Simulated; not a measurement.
Density-of-states calculation of InB₅As₆ (part 2 of 2)

Continued. System: InB₅As₆ (24 atoms in the cell). Method: DFT PBEsol, scalar-relativistic, plane waves, PAW, no spin polarisation; cutoff 420 eV, 6×6×4 k-mesh, Gaussian smearing of 0.1 eV. The structure was built on a prototype by a generator; it need not be a known phase. It belongs to a series of runs on one base structure; here: elements placed on the zinc blende lattice at random, relaxed.

Geometry of the input (Å; fractional positions):
```
-4.9570  -5.0679  -0.0535
0.0537  5.0677  4.9564
-5.0168  5.0750  -5.0166
B  0.4938  0.0053  0.0211
B  0.0022  0.9969  0.0009
B  0.3319  0.1671  0.6586
B  0.6623  0.3368  0.3349
B  0.1713  0.3278  0.3121
B  0.5022  0.4969  0.0009
B  0.9938  0.5053  0.0211
B  0.8320  0.6671  0.6586
B  0.6713  0.8278  0.3121
B  0.1623  0.8368  0.3349
As 0.3308  0.1683  0.9121
As 0.8314  0.1677  0.9627
As 0.6496  0.3495  0.5722
As 0.1882  0.3110  0.5465
As 0.5050  0.4941  0.2369
As 0.9964  0.5027  0.2605
As 0.3314  0.6677  0.9627
As 0.8308  0.6683  0.9121
As 0.6883  0.8110  0.5465
As 0.1496  0.8495  0.5722
As 0.4964  0.0027  0.2605
As 0.0050  0.9941  0.2369
In 0.8328  0.1665  0.6787
In 0.3328  0.6665  0.6787
```

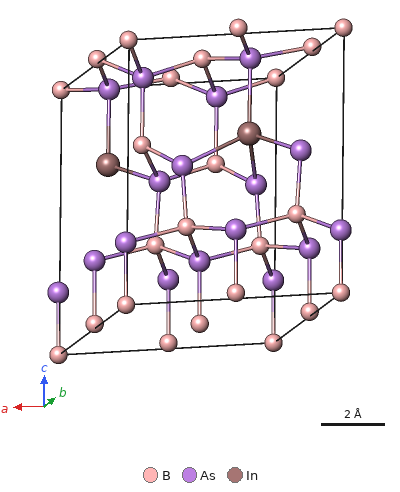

Figure 1. The input geometry (ball-and-stick view of the cell of the calculation, seen at an oblique angle).

## The program's output, continued
```
--- Forces (eV/Å), atoms counted from 1 ---
  atom   1  B     -0.00208208    -0.00026025    -0.00248816
  atom   2  B      0.01879627    -0.00812795     0.01859693
  atom   3  B      0.01124684     0.01939640     0.01160643
  atom   4  B     -0.01646926    -0.00660403    -0.01679600
  atom   5  B     -0.02098282    -0.00649022    -0.02121797
  atom   6  B      0.01880665    -0.00810756     0.01868725
  atom   7  B     -0.00235640    -0.00011240    -0.00269259
  atom   8  B      0.01174065     0.01992749     0.01227123
  atom   9  B     -0.02096344    -0.00643064    -0.02132926
  atom  10  B     -0.01665966    -0.00659901    -0.01676986
  atom  11  As     0.00039489    -0.02644707     0.00057115
  atom  12  As     0.00132380    -0.00477149     0.00152906
  atom  13  As     0.00552173    -0.00196652     0.00522465
  atom  14  As     0.00490918     0.07627303     0.00458855
  atom  15  As     0.00431259     0.01980309     0.00445303
  atom  16  As    -0.01080272     0.01196229    -0.01051250
  atom  17  As     0.00127968    -0.00481472     0.00143364
  atom  18  As     0.00034440    -0.02647391     0.00049135
  atom  19  As     0.00483715     0.07646334     0.00451446
  atom  20  As     0.00559554    -0.00204319     0.00529862
  atom  21  As    -0.01098433     0.01188907    -0.01060752
  atom  22  As     0.00432133     0.01981531     0.00436778
  atom  23  In     0.00407301    -0.07316255     0.00428753
  atom  24  In     0.00382692    -0.07314301     0.00452213
  max |Σ_I F_I| component: 2.99e-5 eV/Å
--- Stress (GPa, compression-positive) ---
        0.163986       0.023166      -0.107393
        0.023166      -0.077175       0.026403
       -0.107393       0.026403       0.169984
  P = ⅓ Tr σ = 0.0856 GPa (0.856 kbar)
--- Band table (eV; the first three rows and the last of 76) ---
  k-point 0: bands = ["-25.5026", "-25.5001", "-25.4979", "-25.4971", "-25.4969", "-25.4949", "-25.4891", "-25.4887", "-25.4870", "-25.4832", "-25.3830", "-25.3824", "-25.3810", "-25.3800", "-25.3787", "-25.3753", "-25.3681", "-25.3657", "-25.3649", "-25.3636", "-25.3572", "-25.3546", "-25.3424", "-25.3403", "-25.3386", "-25.3377", "-25.3311", "-25.3271", "-25.3250", "-25.3248", "-25.3195", "-25.3135", "-25.3127", "-25.3113", "-25.3104", "-25.3097", "-25.3026", "-25.3005", "-25.2982", "-25.2964", "-25.0476", "-25.0451", "-25.0387", "-25.0360", "-25.0353", "-25.0340", "-25.0240", "-25.0236", "-25.0217", "-25.0195", "-24.7256", "-24.7250", "-24.7178", "-24.7178", "-24.7175", "-24.7162", "-24.6920", "-24.6843", "-24.6744", "-24.6723", "-4.3575", "-4.3274", "-4.2277", "-4.1931", "-4.1078", "-4.0004", "-3.9344", "-3.9274", "-3.9070", "-3.8109", "-3.8056", "-2.7855", "-2.5078", "-1.8047", "-1.7670", "-1.5067", "-1.2625", "-1.2427", "-1.2119", "-0.4669", "-0.4515", "-0.4401", "2.1519", "2.4054", "2.4529", "2.5157", "2.6022", "2.6500", "2.9927", "3.0985", "3.7541", "3.8874", "4.2023", "6.3751", "6.3833", "6.4317", "6.5686", "6.5698", "6.7022", "6.8155", "6.8327", "6.8885", "7.0869", "7.1911", "7.5771", "7.8476", "7.8536", "7.9624", "8.1697", "8.5198", "8.5807", "8.7322", "9.2644", "9.2733", "9.6185", "10.2954", "10.8358", "11.3242", "11.5218", "11.5487", "11.6772", "11.7721", "11.8480", "11.9051", "12.2019", "12.6427", "12.7442", "12.8218", "13.1903", "13.2431"]
  k-point 1: bands = ["-25.5026", "-25.5001", "-25.4979", "-25.4971", "-25.4969", "-25.4949", "-25.4891", "-25.4887", "-25.4870", "-25.4832", "-25.3830", "-25.3823", "-25.3810", "-25.3800", "-25.3787", "-25.3753", "-25.3681", "-25.3657", "-25.3649", "-25.3636", "-25.3572", "-25.3546", "-25.3424", "-25.3403", "-25.3386", "-25.3377", "-25.3311", "-25.3271", "-25.3250", "-25.3248", "-25.3195", "-25.3135", "-25.3127", "-25.3113", "-25.3104", "-25.3097", "-25.3026", "-25.3005", "-25.2982", "-25.2964", "-25.0476", "-25.0451", "-25.0387", "-25.0360", "-25.0353", "-25.0340", "-25.0240", "-25.0236", "-25.0217", "-25.0195", "-24.7256", "-24.7250", "-24.7178", "-24.7178", "-24.7175", "-24.7162", "-24.6920", "-24.6843", "-24.6744", "-24.6723", "-4.3345", "-4.3276", "-4.2417", "-4.1136", "-4.1074", "-4.0006", "-3.9344", "-3.9276", "-3.9035", "-3.8109", "-3.8055", "-3.2775", "-1.9934", "-1.7966", "-1.7777", "-1.5282", "-1.1660", "-1.1601", "-1.1570", "-0.5857", "-0.5760", "-0.5565", "2.3378", "2.3432", "2.3804", "2.4005", "2.6407", "2.7599", "2.7768", "3.2667", "3.3497", "4.0175", "5.5275", "5.8101", "5.8850", "5.9956", "6.3703", "6.3836", "6.4904", "6.6096", "6.6468", "6.7785", "7.5358", "7.5849", "7.6229", "7.8204", "8.1026", "8.4041", "8.4679", "8.5778", "8.7415", "8.7840", "9.2818", "9.3915", "9.4373", "9.6150", "10.7621", "11.3948", "11.5597", "11.6986", "11.8131", "12.1010", "12.2576", "12.2751", "12.2823", "12.4030", "12.6195", "12.6758", "12.8416", "13.0509"]
  k-point 2: bands = ["-25.5026", "-25.5001", "-25.4979", "-25.4971", "-25.4969", "-25.4949", "-25.4891", "-25.4887", "-25.4870", "-25.4832", "-25.3830", "-25.3824", "-25.3810", "-25.3800", "-25.3787", "-25.3753", "-25.3681", "-25.3657", "-25.3649", "-25.3636", "-25.3572", "-25.3546", "-25.3424", "-25.3403", "-25.3386", "-25.3377", "-25.3311", "-25.3271", "-25.3250", "-25.3248", "-25.3195", "-25.3135", "-25.3127", "-25.3113", "-25.3104", "-25.3097", "-25.3026", "-25.3005", "-25.2982", "-25.2964", "-25.0476", "-25.0451", "-25.0387", "-25.0360", "-25.0353", "-25.0340", "-25.0240", "-25.0236", "-25.0217", "-25.0195", "-24.7256", "-24.7250", "-24.7178", "-24.7178", "-24.7175", "-24.7162", "-24.6920", "-24.6843", "-24.6744", "-24.6723", "-4.3279", "-4.3174", "-4.2482", "-4.1070", "-4.0009", "-3.9835", "-3.9344", "-3.9278", "-3.8648", "-3.8109", "-3.8053", "-3.6363", "-1.8210", "-1.7873", "-1.6404", "-1.5426", "-1.0875", "-1.0542", "-0.9961", "-0.7837", "-0.7187", "-0.6941", "2.1679", "2.2420", "2.2997", "2.3263", "2.6351", "2.9375", "3.0159", "3.3100", "3.4083", "4.2838", "5.5770", "5.6051", "5.6837", "5.7740", "6.0253", "6.1194", "6.5580", "6.7076", "6.9050", "7.2678", "7.2809", "7.4354", "7.5319", "7.6979", "8.3131", "8.4894", "8.5252", "8.8709", "8.8851", "8.9223", "8.9402", "9.4169", "9.5961", "9.6323", "10.6388", "11.4348", "11.5889", "11.6388", "11.8982", "11.9239", "12.2096", "12.3822", "12.4557", "12.4773", "12.6224", "12.8246", "12.9333", "13.3084"]
  k-point 75: bands = ["-25.5026", "-25.5001", "-25.4979", "-25.4970", "-25.4969", "-25.4948", "-25.4890", "-25.4887", "-25.4870", "-25.4832", "-25.3830", "-25.3822", "-25.3808", "-25.3799", "-25.3786", "-25.3753", "-25.3681", "-25.3657", "-25.3649", "-25.3636", "-25.3572", "-25.3547", "-25.3424", "-25.3403", "-25.3386", "-25.3376", "-25.3311", "-25.3272", "-25.3250", "-25.3249", "-25.3195", "-25.3137", "-25.3127", "-25.3114", "-25.3105", "-25.3099", "-25.3027", "-25.3005", "-25.2982", "-25.2965", "-25.0476", "-25.0451", "-25.0387", "-25.0360", "-25.0353", "-25.0340", "-25.0240", "-25.0236", "-25.0217", "-25.0195", "-24.7256", "-24.7250", "-24.7178", "-24.7178", "-24.7175", "-24.7162", "-24.6920", "-24.6844", "-24.6744", "-24.6723", "-4.3518", "-4.3191", "-4.1923", "-4.1138", "-3.9961", "-3.9352", "-3.9350", "-3.9248", "-3.8153", "-3.8112", "-3.2855", "-3.1718", "-3.0318", "-2.4224", "-1.9001", "-1.6519", "-1.3897", "-1.3119", "-1.2144", "-0.6302", "-0.3319", "-0.2983", "2.2651", "2.4231", "2.7737", "3.0452", "3.0977", "3.2914", "3.5759", "4.6121", "4.8438", "5.0891", "5.3375", "5.4851", "5.5330", "5.6109", "5.6149", "5.6856", "6.4361", "6.4531", "6.5053", "6.6526", "6.7360", "6.8300", "7.4235", "7.4770", "7.5423", "7.6040", "7.6330", "7.7329", "7.7524", "8.0046", "8.0982", "8.4069", "8.6858", "9.1844", "9.1870", "11.3438", "11.7230", "12.1139", "12.6151", "12.9564", "12.9893", "13.1214", "13.1493", "13.3515", "13.6037", "13.7985", "14.0185", "14.4653"]
--- Löwdin populations: 24 sites ---
  site symbol       q [e]
     0      B      3.4795
     1      B      3.5119
     2      B      3.5029
     3      B      3.5373
     4      B      3.4995
     5      B      3.5119
     6      B      3.4795
     7      B      3.5029
     8      B      3.4995
     9      B      3.5373
    10     As     14.4891
    11     As     14.6310
    12     As     14.6006
    13     As     14.8109
    14     As     14.4133
    15     As     14.4456
    16     As     14.6310
    17     As     14.4891
    18     As     14.8109
    19     As     14.6006
    20     As     14.4456
    21     As     14.4133
    22     In     12.8343
    23     In     12.8343
  spilling = 0.002069 (of n_electrons = 236.000000)
```

## File populations.tsv
```
# site	symbol	l	j	q
# orbitals = lowdin
# n_electrons = 236.000000
# spilling = 0.002069
0	B	0_2S	-	0.951107
0	B	1_2P	-	2.528400
1	B	0_2S	-	0.942490
1	B	1_2P	-	2.569401
2	B	0_2S	-	0.919776
2	B	1_2P	-	2.583115
3	B	0_2S	-	0.945742
3	B	1_2P	-	2.591526
4	B	0_2S	-	0.957056
4	B	1_2P	-	2.542403
5	B	0_2S	-	0.942491
5	B	1_2P	-	2.569399
6	B	0_2S	-	0.951103
6	B	1_2P	-	2.528410
7	B	0_2S	-	0.919772
7	B	1_2P	-	2.583117
8	B	0_2S	-	0.957061
8	B	1_2P	-	2.542391
9	B	0_2S	-	0.945744
9	B	1_2P	-	2.591523
10	As	0_4S	-	1.403719
10	As	1_4P	-	3.089483
10	As	2_3D	-	9.995919
11	As	0_4S	-	1.373139
11	As	1_4P	-	3.262654
11	As	2_3D	-	9.995197
12	As	0_4S	-	1.340577
12	As	1_4P	-	3.265893
12	As	2_3D	-	9.994170
13	As	0_4S	-	1.353487
13	As	1_4P	-	3.463374
13	As	2_3D	-	9.994001
14	As	0_4S	-	1.350236
14	As	1_4P	-	3.068653
14	As	2_3D	-	9.994440
15	As	0_4S	-	1.374196
15	As	1_4P	-	3.076347
15	As	2_3D	-	9.995043
16	As	0_4S	-	1.373141
16	As	1_4P	-	3.262655
16	As	2_3D	-	9.995197
17	As	0_4S	-	1.403707
17	As	1_4P	-	3.089479
17	As	2_3D	-	9.995919
18	As	0_4S	-	1.353506
18	As	1_4P	-	3.463385
18	As	2_3D	-	9.994002
19	As	0_4S	-	1.340582
19	As	1_4P	-	3.265893
19	As	2_3D	-	9.994170
20	As	0_4S	-	1.374197
20	As	1_4P	-	3.076348
20	As	2_3D	-	9.995043
21	As	0_4S	-	1.350234
21	As	1_4P	-	3.068652
21	As	2_3D	-	9.994440
22	In	0_5S	-	1.005798
22	In	1_5P	-	1.864320
22	In	2_4D	-	9.964140
23	In	0_5S	-	1.005797
23	In	1_5P	-	1.864322
23	In	2_4D	-	9.964140
```

## Summary

```csv
quantity,value
outcome,converged
space group (tolerance 0.01 Å),Pm (6)
electrons treated,236
free energy,−70329.8853 eV
Fermi energy,11.499 eV
gap on the k-point mesh,none (metallic)
pressure,0.09 GPa
largest force (length of the vector),0.077 eV/Å
hardware,"4 threads of Arm Neoverse V1, 24 GiB of memory available, shared host"
wall time,3.8 min (CPU time 15 min)
peak memory,2.9 GiB
```
